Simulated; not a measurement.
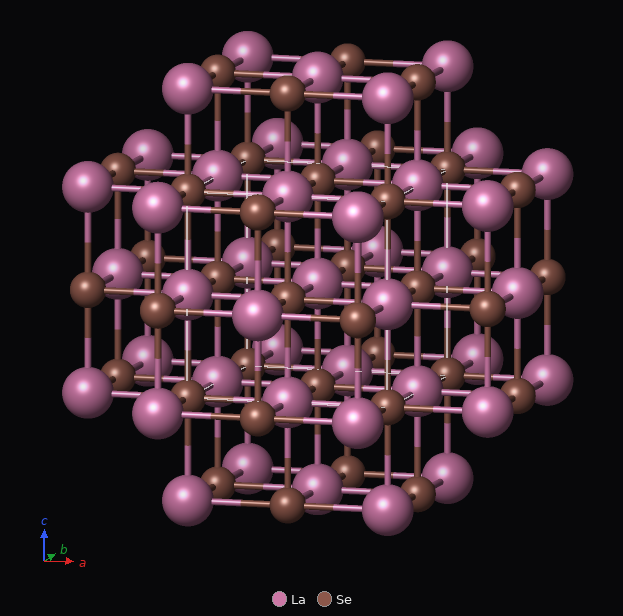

The crystal in a ball-and-stick representation, seen slightly off an axis. The conventional unit cell is drawn as a box. Outside the box, the atoms bonded to those within are drawn.

LaSe, rock salt (NaCl type), space group Fm-3m (No. 225), a = 6.106 Å, b = 6.106 Å, c = 6.106 Å, α = 90.00°, β = 90.00°, γ = 90.00°. Provenance: a structure type known for this compound. Earlier steps of the study may have refined or changed the cell and positions. It was the input of a calculation with the program.

This one geometry was computed with an electronic-structure code (DFT, plane waves, PAW) at five levels of theory: PBE, PBEsol, PBE with spin-orbit coupling, r2SCAN and LDA.

**Which level gives the highest pressure at this volume, and what does that say about its equilibrium volume?**

Highest: PBE (0.0 GPa), PBE with spin-orbit coupling (0.0 GPa) and r2SCAN (0.0 GPa), which points to the largest equilibrium volume. Lowest, with the smallest volume: LDA (-4.6 GPa). Levels within 0.5 GPa of each other can't be told apart.

**How does the band gap change with the level of theory?**

All levels give a metal.

**Collect the results in a table.**

| level | cutoff (eV) | k-mesh of the run's cell | gap (eV) | pressure (GPa) |
| --- | --- | --- | --- | --- |
| PBE | 420 | 10×10×10 | metal | 0.0 |
| PBEsol | 420 | 10×10×10 | metal | -3.0 |
| PBE with spin-orbit coupling | 420 | 10×10×10 | metal | 0.0 |
| r2SCAN | 500 | 10×10×10 | metal | 0.0 |
| LDA | 420 | 10×10×10 | metal | -4.6 |

Gaps are taken on the k-mesh or band path of each run.

Wall time of the runs with 2 atoms in the input: LDA single point, 3.7 s on 2 threads; PBEsol single point, 3.7 s on 2 threads; r2SCAN single point, 10 s on 2 threads; PBE single point with spin-orbit coupling, 12 s on 4 threads; PBE single point, 15 s on 2 threads. They ran on AMD EPYC (Zen 3) or Arm Neoverse N1. Each time covers all that its run computed. The hosts were shared, so the times are rough. The program was a development build.
